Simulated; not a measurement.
Band-structure calculation, with input and output: ZrN

ZrN (2 atoms in the cell), computed with DFT PBEsol, scalar-relativistic, plane waves, PAW, no spin polarisation.

Figures and captions count atoms from 1; the log counts them from 0 in places.

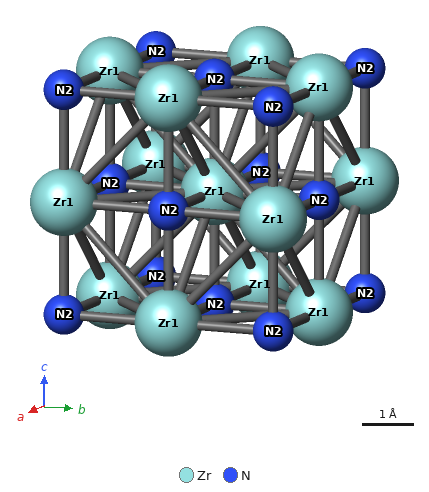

*The input geometry (ball-and-stick view of the cell 4 times as large as that of the calculation, set on its symmetry axes, seen slightly off an axis; atoms are numbered from 1 in the order of the input).*

**Key numbers**

| quantity | value |
| --- | --- |
| outcome | converged |
| space group (tolerance 0.01 Å) | Fm-3m (225) |
| electrons treated | 17 |
| free energy | −4510.9835 eV |
| Fermi energy | 17.915 eV |
| gap on the k-point mesh | none (metallic) |
| pressure | 0.01 GPa |
| largest force (length of the vector) | under 0.001 eV/Å |
| hardware | 4 threads of an Arm (aarch64) CPU, shared host |
| wall time | 3.4 s (CPU time 11 s) |
| peak memory | 0.39 GiB |

**Remarks**

The cell holds an odd number of electrons but the run has no spin polarisation.

**The input**
```yaml
crystal:
  lattice:
    - [0.0, 2.2758239707, 2.2758239707]
    - [2.2758239707, 0.0, 2.2758239707]
    - [2.2758239707, 2.2758239707, 0.0]
  atoms:
    - { symbol: Zr, position: [0.5, 0.5, 0.5] }
    - { symbol: "N", position: [0.0, 0.0, 0.0] }
basis:
  ecutwfc: 420
  ecutrho_ratio: 4
kpoints:
  mp_grid: { grid: [12, 12, 12] }
  band_path:
    path:
      - [[0.0, 0.0, 0.0], [0.5, 0.0, 0.5], [0.625, 0.25, 0.625]]
      - [[0.375, 0.375, 0.75], [0.0, 0.0, 0.0], [0.5, 0.5, 0.5], [0.5, 0.25, 0.75], [0.5, 0.0, 0.5]]
    npoints: 14
hamiltonian:
  xc: pbesol
scf:
  occupations: { method: gaussian, width: 0.05 }
  n_extra_bands: 11
output:
  forces: true
  stress: true
  eigenvalues: true
  populations: true
  dos: { projected: true, de: 0.02, nscf_kmesh: { grid: [18, 18, 18] } }
  bader: false
  write_density: true
  write_potential: true
  elf: true
  volumetric_format: npy
```

Launched with:
```bash
dft run input.yaml --threads 4 --pin off --max-ram 4096MiB --backend cpu --events-out ev --progress --plain --runs-dir out
```

**Output**
```
scf.n_extra_bands = 11 over 9 filled bands (N_el = 17.0): the run solves 20 bands
Engine: dft, aarch64-unknown-linux-gnu
Pseudopotentials: kind: paw
Pseudopotential: Zr, paw, valence charge 12, recommended cutoff 420 eV (normal), Zr.paw
Pseudopotential: N, paw, valence charge 5, recommended cutoff 420 eV (normal), N.paw
Functional definition: PBEsol
  exchange = pbesol_x
  correlation = pbesol_c
Crystal: 2 atoms, lattice volume = 23.575 Å³
Basis set: ecut = 420 eV, 459 PW (Γ), exchange–correlation on 48×48×48 points (8 copies of the dense FFT grid, shifted against one another)
Bands: 20, of which v1, the nominal top of the filled ones, is band 9 counted from 1 (8 counted from 0)
Symmetry: 48 space group operations
Space group: Fm-3m (ITA 225), of the structure as read, at distance tolerance 2.9e-5 Å
k-points: 72 of 1728
Non-local potential: Zr, projectors of the file, l = 0: 3, l = 1: 2, l = 2: 2, l = 3: 2
Non-local potential: N, projectors of the file, l = 0: 2, l = 1: 2, l = 2: 1
PAW form: soft (Blöchl's): semilocal exchange-correlation on the pseudo side does not see the compensation charge
PAW frozen core: Zr, regenerated for the run's functional, and the local potential with it (the file was generated under x = pbe(κ = 0.804, μ = 0.2195149727645171), c = pbe(β = 0.06672455060314922))
PAW frozen core: N, regenerated for the run's functional, and the local potential with it (the file was generated under x = pbe(κ = 0.804, μ = 0.2195149727645171), c = pbe(β = 0.06672455060314922))
PAW one-centre angular grid: Zr, 590 points (default); XC on 64 Gauss nodes
PAW one-centre angular grid: N, 110 points (default); XC on 64 Gauss nodes
Initial density: superposition of atomic densities (neutral atoms: chi_scale 0, normalization atom), corrected by the library's trained network
Initial wavefunctions: pseudopotential atomic-orbital guess
Functional: x = pbesol(κ = 0.804, μ = 0.12345679012345678), c = pbesol(β = 0.046)
SCF iter   1: F=—  HF=-4510.991764 eV  |F-HF|=—  |Δ(HF+E_count)|=         —  Δρ=1.18e-2  dr2=3.32e-2  ethr=1.77e-3  ⟨swp⟩=5.1  Hψ=7054  notcnv=0  defer=39
preconditioner: auto → none  [insulator: Δε(μ)=0.167 eV  Ē_g=26.542 eV  σ=0.050 eV  W_gap=0.98  n_scr=8 (ndim 8)  ℏωp=29.6 eV  f_vac=0.000  D(μ)=0.03/eV (n_scr^D=0)  ε∞_Penn≈2.2]
SCF iter   2: F=—  HF=-4510.984787 eV  |F-HF|=—  |Δ(HF+E_count)|=   6.98e-3  Δρ=4.57e-3  dr2=5.71e-3  ethr=1.95e-4  ⟨swp⟩=1.8  Hψ=2258  notcnv=0  defer=212
SCF iter   3: F=—  HF=-4510.983541 eV  |F-HF|=—  |Δ(HF+E_count)|=   1.25e-3  Δρ=5.42e-4  dr2=6.78e-5  ethr=3.36e-5  ⟨swp⟩=1.6  Hψ=1231  notcnv=0  defer=212
SCF iter   4: F=—  HF=-4510.983525 eV  |F-HF|=—  |Δ(HF+E_count)|=   1.58e-5  Δρ=8.46e-5  dr2=1.46e-6  ethr=3.99e-7  ⟨swp⟩=1.5  Hψ=1180  notcnv=0  defer=212
iter 5 did not close the SCF: its close was put off for the readings that it lacked (scf_convergence_deferred on its scf_iter line)
SCF iter   5: F=-4510.983525 eV  HF=-4510.983525 eV  |F-HF|=2.37e-9  |Δ(HF+E_count)|=   1.40e-7  Δρ=7.76e-6  dr2=9.20e-9  ethr=8.61e-9  ⟨swp⟩=2.3  Hψ=1439  notcnv=0  defer=212
SCF iter   6: F=-4510.983525 eV  HF=-4510.983525 eV  |F-HF|=8.73e-11  |Δ(HF+E_count)|=   1.23e-9  Δρ=8.68e-7  dr2=1.16e-10  ethr=5.41e-11  ⟨swp⟩=8.6  Hψ=7713  notcnv=0
SCF 1 converged in 6 iterations: F = -4510.983525 eV  dr2 = 1.16e-10
  greatest PAW one-centre occupation: 0.996 electrons in one spin orbital (limit 2), on the Zr atom at site 0 (counted from 0), in its partial waves of l = 0
```

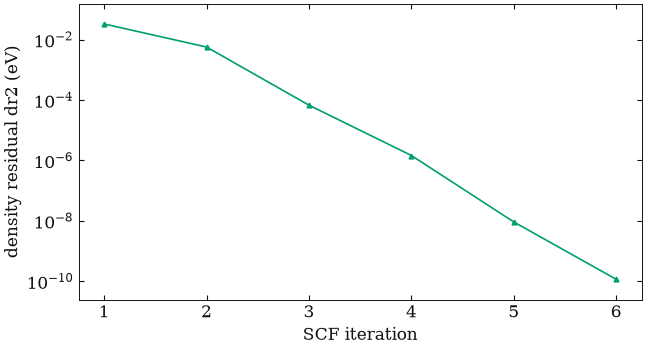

*Convergence of the self-consistent field: density residual dr2 against the SCF iteration.*

The residual falls at every step.

```
NSCF: frozen V_eff on 86 k-points
NSCF: frozen V_eff on 195 k-points
SCF converged after 6 iterations
Free energy (F): -4510.983525 eV
Harris-Foulkes:  -4510.983525 eV  (|F-HF|=8.73e-11)
Internal energy: -4510.983489 eV  (E = F + TS)
E sigma→0 (E₀):  -4510.983507 eV
Entropy (-TS):   -0.000037 eV (-0.018 meV/atom)
Fermi energy:    17.915146 eV
--- Per-component energies (eV) ---
  E_band       = -20.623806
  E_kinetic    = 468.197484
  E_local      = -610.411884  (includes V_loc(G=0)·N_el)
  E_nonlocal   = 124.922136
  E_hartree    = 183.253761
  E_xc         = -222.841450
  E_vxc        = -270.173888  (∫ρ·V_xc dr)
  E_paw        = -3021.798968  (= ΣΔE_a)
  E_vpaw       = -99.665341  (= ΣTr[D̂ρ^β])
  E_aug_tail   = 0.000115  (compensation charges beyond the density's cutoff)
  E_ewald      = -1432.498501
  E_core_change = 0.193819  (= ΣΔE_core)
  E_smearing   = -0.000037  (= −TS)
  E_closure    = -0.000000  (closes the sum)
  Σ components = -4510.983525   (vs F -4510.983525, Δ=0.00e0)
--- Forces (eV/Å), atoms counted from 1 ---
  atom   1  Zr     0.00000000     0.00000000    -0.00000000
  atom   2  N     -0.00000000     0.00000000     0.00000000
  max |Σ_I F_I| component: 1.38e-29 eV/Å
--- Stress (GPa, compression-positive) ---
        0.009066       0.000000       0.000000
        0.000000       0.009066       0.000000
        0.000000      -0.000000       0.009066
  P = ⅓ Tr σ = 0.0091 GPa (0.091 kbar)
--- Band table (eV; the first three rows and the last of 72) ---
  k-point 0: bands = ["-31.4514", "-9.0762", "-9.0762", "-9.0762", "1.6283", "15.2731", "15.2731", "15.2731", "17.5111", "17.5111", "17.5111", "19.5604", "19.5604", "20.9976", "27.0540", "40.8572", "40.8572", "40.8572", "42.7768", "42.7768"]
  k-point 1: bands = ["-31.4410", "-9.1727", "-9.0831", "-9.0831", "1.7798", "14.6778", "14.8612", "14.8612", "17.7187", "17.7275", "17.7275", "20.0885", "20.0885", "21.4078", "27.5399", "39.2013", "39.8893", "39.8893", "43.1595", "43.1595"]
  k-point 2: bands = ["-31.4122", "-9.4267", "-9.1018", "-9.1018", "2.1920", "13.4837", "14.0514", "14.0514", "18.0756", "18.2656", "18.2656", "21.3228", "21.3228", "22.3742", "28.7893", "36.9580", "37.7398", "37.7398", "43.8127", "43.8127"]
  k-point 71: bands = ["-31.2409", "-9.7864", "-9.7864", "-9.5398", "2.8060", "12.4145", "13.1719", "13.1719", "18.9877", "18.9877", "22.6758", "22.7896", "24.0621", "29.6312", "30.0621", "30.0621", "33.8226", "36.5182", "36.5182", "40.4141"]
--- Löwdin populations: 2 sites ---
  site symbol       q [e]
     0     Zr     11.2595
     1      N      5.6755
  spilling = 0.003826 (of n_electrons = 17.000000)
```

**File populations.tsv**
```
# site	symbol	l	j	q
# orbitals = lowdin
# n_electrons = 17.000000
# spilling = 0.003826
0	Zr	0_4S	-	1.926618
0	Zr	0_5S	-	0.436219
0	Zr	1_4P	-	5.977835
0	Zr	2_4D	-	2.918782
1	N	0_2S	-	1.488889
1	N	1_2P	-	4.186617
```

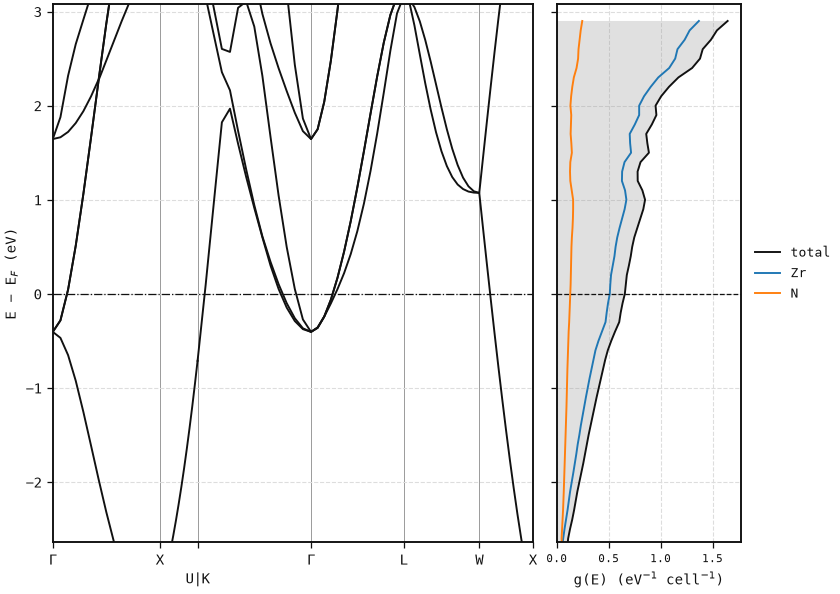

*Band structure along Γ–X–U|K–Γ–L–W–X and density of states (projected on Löwdin-orthogonalised atomic shells), with energies from the Fermi level.*

Bands cross the Fermi level: a metal at this level of theory.

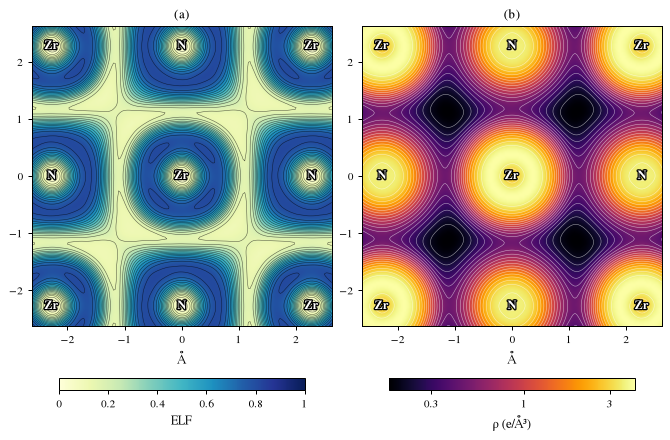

*(a) ELF; (b) valence electron density on the (010) plane of the conventional cell.*

The section cuts through Zr and N sites. Zr–N (2.28 Å): the density is about 0.47 e/Å³ at the midpoint; the ELF peaks at about 0.80 in the valence shell of N, 0.7 Å from its nucleus, and drops to about 0.15 between the two atoms; a polar contact without a shared pair, in a metal. Zr–Zr (3.22 Å): the density is about 0.18 e/Å³ at the midpoint; the ELF is about 0.15 at the midpoint (no shared electron pair). Away from the nuclei the density in this plane falls to 0.18 e/Å³ at its lowest. The strong features right at Zr lie inside the PAW spheres (semicore, d or f shells) and say nothing about bonding. In a PAW calculation such maps are meaningful between the atoms, not at the nuclei.

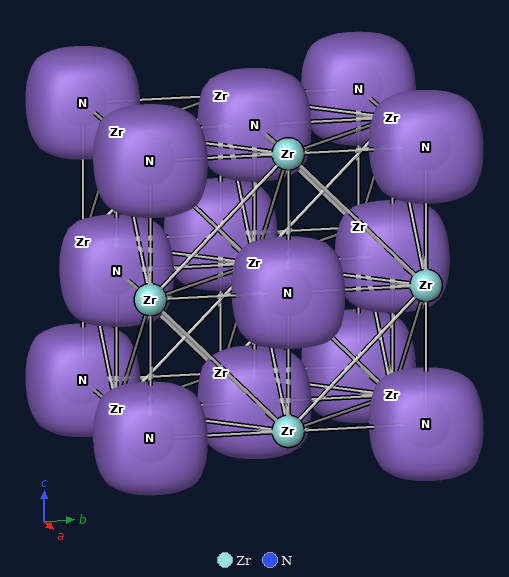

*Isosurface of the ELF at 0.6 (purple), seen slightly off an axis. Only the valence region is drawn (cores and ρ < 0.01 e/Å³ removed). Sticks mark near contacts. The outline is the cell set on symmetry axes.*

Values along some short contacts: Zr–N (2.28 Å): the ELF peaks at about 0.80 in the valence shell of N, 0.7 Å from its nucleus, and drops to about 0.15 between the two atoms (no shared pair; the contact is polar). Zr–Zr (3.22 Å): the ELF is about 0.15 at the midpoint (no shared electron pair).
